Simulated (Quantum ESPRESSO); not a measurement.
# Run report: NiO, single-point calculation

System: NiO (2 atoms in the cell).
Method: Kohn-Sham DFT of a periodic cell, PBE, SSSP 1.3 efficiency PBE, spin-polarised (Quantum ESPRESSO 7.5).

The structure was made by swapping elements on the sites of another compound; it need not be a known phase.

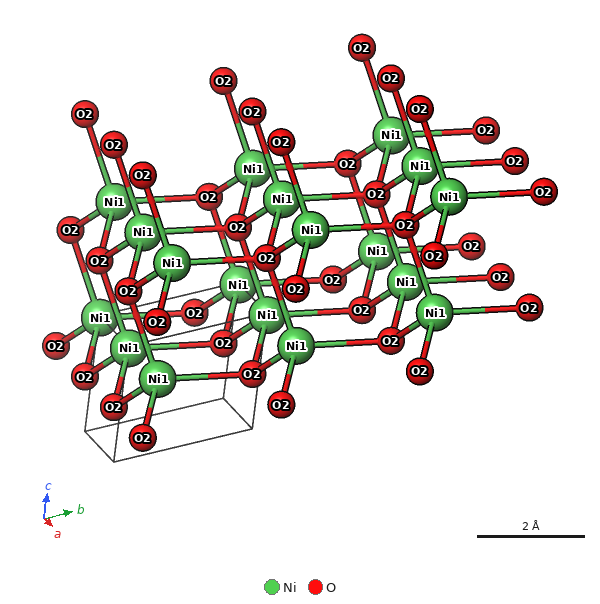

**Figure 1.** The structure as given in the input (ball-and-stick view of the cell of the calculation, repeated 2 × 2 × 2, seen slightly off an axis; bonded neighbours outside the cell are drawn too; atoms are numbered from 1 in the order of the input).

Key numbers

| quantity | value |
| --- | --- |
| outcome | converged |
| space group (tolerance 0.01 Å) | Cm (8) |
| electrons treated | 24 |
| free energy | −5235.8647 eV |
| Fermi energy | 15.644 eV |
| gap on the k-point mesh | none (metallic) |
| net moment of the cell | 1.13 μB |
| integrated absolute moment | 1.14 μB |
| pressure | 61.05 GPa |
| largest force (length of the vector) | 0.687 eV/Å |
| hardware | 1 thread of Arm Neoverse V2, 24 GiB of memory available, shared host |
| wall time | 6.4 min |
| peak memory | 0.49 GiB |

Remarks

The cell is under a pressure of 61 GPa at this level, so it is not at its equilibrium volume.

The input
```
&CONTROL
  calculation = 'scf'
  prefix = 'pwscf'
  outdir = './tmp'
  pseudo_dir = './pseudo'
  tprnfor = .true.
  tstress = .true.
  disk_io = 'nowf'
/
&SYSTEM
  ibrav = 0
  nat = 2
  ntyp = 2
  ecutwfc = 55
  ecutrho = 440
  nbnd = 22
  occupations = 'smearing'
  smearing = 'fd'
  degauss = 0.00367493
  nspin = 2
  starting_magnetization(1) = 0.0556
  starting_magnetization(2) = 0
/
&ELECTRONS
  conv_thr = 4d-10
  electron_maxstep = 120
  mixing_beta = 0.3
/
ATOMIC_SPECIES
Ni    58.6934 ni_pbe_v1.4.uspp.F.UPF
O     15.9990 O.pbe-n-kjpaw_psl.0.1.UPF
CELL_PARAMETERS angstrom
   0.0000000000    2.0621708800    2.0621708800
   2.0621708800    0.0000000000    2.0621708800
   2.0621708800    2.0621708800    0.0000000000
ATOMIC_POSITIONS crystal
Ni     0.0013620000    0.0062230000   -0.0201010000
O      0.7403090000    0.7699860000    0.7353480000
K_POINTS automatic
11 11 11 0 0 0
```

Run as:
```bash
OMP_NUM_THREADS=1 pw.x -in pw.in > pw.out
```

Log
```
This program is part of the open-source Quantum ESPRESSO suite
     for quantum simulation of materials; please cite
         "P. Giannozzi et al., J. Phys.:Condens. Matter 21 395502 (2009);
         "P. Giannozzi et al., J. Phys.:Condens. Matter 29 465901 (2017);
         "P. Giannozzi et al., J. Chem. Phys. 152 154105 (2020);
          URL
     in publications or presentations arising from this work. More details at

     file O.pbe-n-kjpaw_psl.0.1.UPF: wavefunction(s)  2P renormalized

     G-vector sticks info
     --------------------
     sticks:   dense  smooth     PW     G-vecs:    dense   smooth      PW
     Sum         925     451    151                18499     6423    1243

     Using Slab Decomposition

     bravais-lattice index     =            0
     lattice parameter (alat)  =       5.5111  a.u.
     unit-cell volume          =     118.3588 (a.u.)^3
     number of atoms/cell      =            2
     number of atomic types    =            2
     number of electrons       =        24.00
     number of Kohn-Sham states=           22
     kinetic-energy cutoff     =      55.0000  Ry
     charge density cutoff     =     440.0000  Ry
     scf convergence threshold =      4.0E-10
     mixing beta               =       0.3000
     number of iterations used =            8  plain     mixing
     Exchange-correlation= SLA  PW   PBX  PBC
                           (   1   4   3   4   0   0   0)

     celldm(1)=   5.511103  celldm(2)=   0.000000  celldm(3)=   0.000000
     celldm(4)=   0.000000  celldm(5)=   0.000000  celldm(6)=   0.000000

     crystal axes: (cart. coord. in units of alat)
               a(1) = (   0.000000   0.707107   0.707107 )
               a(2) = (   0.707107   0.000000   0.707107 )
               a(3) = (   0.707107   0.707107   0.000000 )

     reciprocal axes: (cart. coord. in units 2 pi/alat)
               b(1) = ( -0.707107  0.707107  0.707107 )
               b(2) = (  0.707107 -0.707107  0.707107 )
               b(3) = (  0.707107  0.707107 -0.707107 )

     PseudoPot. # 1 for Ni read from file:
     ni_pbe_v1.4.uspp.F.UPF
     Pseudo is Ultrasoft + core correction, Zval = 18.0
     Generated by new atomic code, or converted to UPF format
     Using radial grid of  865 points,  6 beta functions with:
                l(1) =   0
                l(2) =   0
                l(3) =   1
                l(4) =   1
                l(5) =   2
                l(6) =   2
     Q(r) pseudized with 10 coefficients,  rinner =    0.980   0.980   0.980
                                                       0.980   0.980

     PseudoPot. # 2 for O  read from file:
     O.pbe-n-kjpaw_psl.0.1.UPF
     Pseudo is Projector augmented-wave + core cor, Zval =  6.0
     Generated using "atomic" code by A. Dal Corso  v.5.0.99 svn rev. 10869
     Shape of augmentation charge: BESSEL
     Using radial grid of 1095 points,  4 beta functions with:
                l(1) =   0
                l(2) =   0
                l(3) =   1
                l(4) =   1
     Q(r) pseudized with 0 coefficients

     atomic species   valence    mass     pseudopotential
     Ni               18.00    58.69340     Ni( 1.00)
     O                 6.00    15.99900     O ( 1.00)

     Starting magnetic structure
     atomic species   magnetization
     Ni              0.056
     O               0.000

     No symmetry found

   Cartesian axes

     site n.     atom                  positions (alat units)
         1        Ni     tau(   1) = (  -0.0098132  -0.0132505   0.0053634  )
         2        O      tau(   2) = (   1.0644319   1.0434471   1.0679398  )

     number of k points=   666  Fermi-Dirac smearing, width (Ry)=  0.0037

     Number of k-points >= 100: set verbosity='high' to print them.

     Dense  grid:    18499 G-vectors     FFT dimensions: (  40,  40,  40)

     Smooth grid:     6423 G-vectors     FFT dimensions: (  25,  25,  25)

     Check: negative core charge=   -0.000011
     Generating pointlists ...
     new r_m :   0.2489 (alat units)  1.3718 (a.u.) for type    1
     new r_m :   0.2489 (alat units)  1.3718 (a.u.) for type    2

     Initial potential from superposition of free atoms

     starting charge      22.0000, renormalised to      24.0000
     Starting wfcs are   17 randomized atomic wfcs +    5 random wfcs

     Self-consistent Calculation

     iteration #  1     ecut=    55.00 Ry     beta= 0.30
     Davidson diagonalization with overlap
     ethr =  1.00E-02,  avg # of iterations =  5.9

     total energy              =    -375.26784347 Ry
     estimated scf accuracy    <      32.53367285 Ry

     total magnetization       =     0.28 Bohr mag/cell
     absolute magnetization    =     0.34 Bohr mag/cell

     iteration #  2     ecut=    55.00 Ry     beta= 0.30
     Davidson diagonalization with overlap
     ethr =  1.00E-02,  avg # of iterations =  3.0

     total energy              =    -383.74263942 Ry
     estimated scf accuracy    <      10.16035160 Ry

     total magnetization       =     0.08 Bohr mag/cell
     absolute magnetization    =     0.09 Bohr mag/cell

     iteration #  3     ecut=    55.00 Ry     beta= 0.30
     Davidson diagonalization with overlap
     ethr =  1.00E-02,  avg # of iterations =  2.0

     total energy              =    -384.81672378 Ry
     estimated scf accuracy    <       0.12515997 Ry

     total magnetization       =     0.59 Bohr mag/cell
     absolute magnetization    =     0.59 Bohr mag/cell

     iteration #  4     ecut=    55.00 Ry     beta= 0.30
     Davidson diagonalization with overlap
     ethr =  5.21E-04,  avg # of iterations =  1.5

     total energy              =    -384.82759604 Ry
     estimated scf accuracy    <       0.01710191 Ry

     total magnetization       =     0.70 Bohr mag/cell
     absolute magnetization    =     0.70 Bohr mag/cell

     iteration #  5     ecut=    55.00 Ry     beta= 0.30
     Davidson diagonalization with overlap
     ethr =  7.13E-05,  avg # of iterations =  2.2

     total energy              =    -384.82585032 Ry
     estimated scf accuracy    <       0.00893512 Ry

     total magnetization       =     0.72 Bohr mag/cell
     absolute magnetization    =     0.72 Bohr mag/cell

     iteration #  6     ecut=    55.00 Ry     beta= 0.30
     Davidson diagonalization with overlap
     ethr =  3.72E-05,  avg # of iterations =  2.2

     total energy              =    -384.82863840 Ry
     estimated scf accuracy    <       0.00406667 Ry

     total magnetization       =     0.81 Bohr mag/cell
     absolute magnetization    =     0.81 Bohr mag/cell

     iteration #  7     ecut=    55.00 Ry     beta= 0.30
     Davidson diagonalization with overlap
     ethr =  1.69E-05,  avg # of iterations =  1.2

     total energy              =    -384.82863486 Ry
     estimated scf accuracy    <       0.00174165 Ry

     total magnetization       =     0.81 Bohr mag/cell
     absolute magnetization    =     0.82 Bohr mag/cell

     iteration #  8     ecut=    55.00 Ry     beta= 0.30
     Davidson diagonalization with overlap
     ethr =  7.26E-06,  avg # of iterations =  1.7

     total energy              =    -384.82870944 Ry
     estimated scf accuracy    <       0.00102116 Ry

     total magnetization       =     0.84 Bohr mag/cell
     absolute magnetization    =     0.85 Bohr mag/cell

     iteration #  9     ecut=    55.00 Ry     beta= 0.30
     Davidson diagonalization with overlap
     ethr =  4.25E-06,  avg # of iterations =  1.1

     total energy              =    -384.82883331 Ry
     estimated scf accuracy    <       0.00087835 Ry

     total magnetization       =     0.91 Bohr mag/cell
     absolute magnetization    =     0.92 Bohr mag/cell

     iteration # 10     ecut=    55.00 Ry     beta= 0.30
     Davidson diagonalization with overlap
     ethr =  3.66E-06,  avg # of iterations =  1.0

     total energy              =    -384.82770921 Ry
     estimated scf accuracy    <       0.00076448 Ry

     total magnetization       =     0.94 Bohr mag/cell
     absolute magnetization    =     0.95 Bohr mag/cell

     iteration # 11     ecut=    55.00 Ry     beta= 0.30
     Davidson diagonalization with overlap
     ethr =  3.19E-06,  avg # of iterations =  2.0

     total energy              =    -384.82891553 Ry
     estimated scf accuracy    <       0.00001081 Ry

     total magnetization       =     1.16 Bohr mag/cell
     absolute magnetization    =     1.17 Bohr mag/cell

     iteration # 12     ecut=    55.00 Ry     beta= 0.30
     Davidson diagonalization with overlap
     ethr =  4.50E-08,  avg # of iterations =  2.0

     total energy              =    -384.82893430 Ry
     estimated scf accuracy    <       0.00000133 Ry

     total magnetization       =     1.12 Bohr mag/cell
     absolute magnetization    =     1.13 Bohr mag/cell

     iteration # 13     ecut=    55.00 Ry     beta= 0.30
     Davidson diagonalization with overlap
     ethr =  5.55E-09,  avg # of iterations =  2.0

     total energy              =    -384.82895530 Ry
     estimated scf accuracy    <       0.00000187 Ry

     total magnetization       =     1.15 Bohr mag/cell
     absolute magnetization    =     1.16 Bohr mag/cell

     iteration # 14     ecut=    55.00 Ry     beta= 0.30
     Davidson diagonalization with overlap
     ethr =  5.55E-09,  avg # of iterations =  2.0

     total energy              =    -384.82895930 Ry
     estimated scf accuracy    <       0.00000020 Ry

     total magnetization       =     1.13 Bohr mag/cell
     absolute magnetization    =     1.15 Bohr mag/cell

     iteration # 15     ecut=    55.00 Ry     beta= 0.30
     Davidson diagonalization with overlap
     ethr =  8.25E-10,  avg # of iterations =  1.3

     total energy              =    -384.82895925 Ry
     estimated scf accuracy    <       0.00000005 Ry

     total magnetization       =     1.13 Bohr mag/cell
     absolute magnetization    =     1.15 Bohr mag/cell

     iteration # 16     ecut=    55.00 Ry     beta= 0.30
     Davidson diagonalization with overlap
     ethr =  2.14E-10,  avg # of iterations =  2.0

     total energy              =    -384.82895955 Ry
     estimated scf accuracy    <          1.6E-09 Ry

     total magnetization       =     1.13 Bohr mag/cell
     absolute magnetization    =     1.14 Bohr mag/cell

     iteration # 17     ecut=    55.00 Ry     beta= 0.30
     Davidson diagonalization with overlap
     ethr =  6.76E-12,  avg # of iterations =  1.5

     Magnetic moment per site  (integrated on atomic sphere of radius R)
     atom   1 (R=0.249)  charge= 14.8611  magn=  0.8465
     atom   2 (R=0.249)  charge=  4.9872  magn=  0.2036

     End of self-consistent calculation

     Number of k-points >= 100: set verbosity='high' to print the bands.

     the Fermi energy is    15.6443 ev

!    total energy              =    -384.82895956 Ry
     estimated scf accuracy    <          1.1E-10 Ry
     smearing contrib. (-TS)   =      -0.00114822 Ry
     internal energy E=F+TS    =    -384.82781134 Ry

     The total energy is F=E-TS. E is the sum of the following terms:
     one-electron contribution =    -226.84179079 Ry
     hartree contribution      =     128.70489691 Ry
     xc contribution           =     -43.20235269 Ry
     ewald contribution        =    -233.97683883 Ry
     one-center paw contrib.   =      -9.51172594 Ry

     total magnetization       =     1.13 Bohr mag/cell
     absolute magnetization    =     1.14 Bohr mag/cell

     convergence has been achieved in  17 iterations

     Forces acting on atoms (cartesian axes, Ry/au):

     atom    1 type  1   force =     0.02577307   -0.00673005    0.00203096
     atom    2 type  2   force =    -0.02577307    0.00673005   -0.00203096

     Total force =     0.037780     Total SCF correction =     0.000021

     Computing stress (Cartesian axis) and pressure

          total   stress  (Ry/bohr**3)                   (kbar)     P=      610.52
   0.00413563   0.00005568  -0.00014326          608.37        8.19      -21.07
   0.00005568   0.00415669   0.00051511            8.19      611.47       75.77
  -0.00014326   0.00051511   0.00415831          -21.07       75.77      611.71

=------------------------------------------------------------------------------=
   JOB DONE.
=------------------------------------------------------------------------------=
```

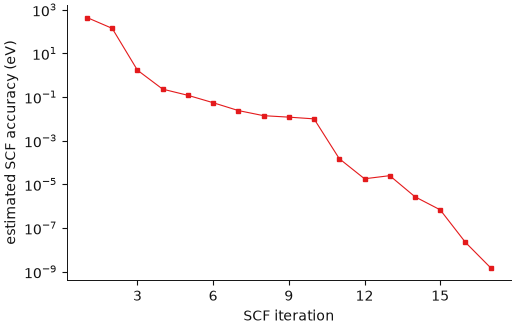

**Figure 2.** Convergence of the self-consistent field: estimated SCF accuracy against the iteration. The field takes 17 iterations in all.

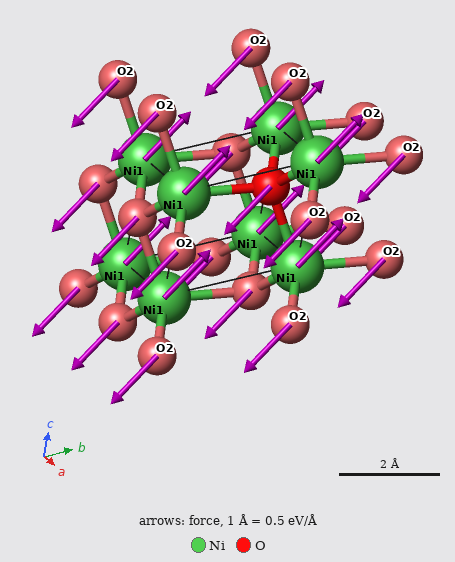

**Figure 3.** Forces on the atoms as pink arrows (ball-and-stick view of the cell of the calculation, seen slightly off an axis; neighbours outside the cell are drawn fainter; atoms are numbered from 1 in the order of the input). The largest act on Ni1 (0.69 eV/Å); O2 (0.69 eV/Å). The geometry is not a stationary point of this energy.
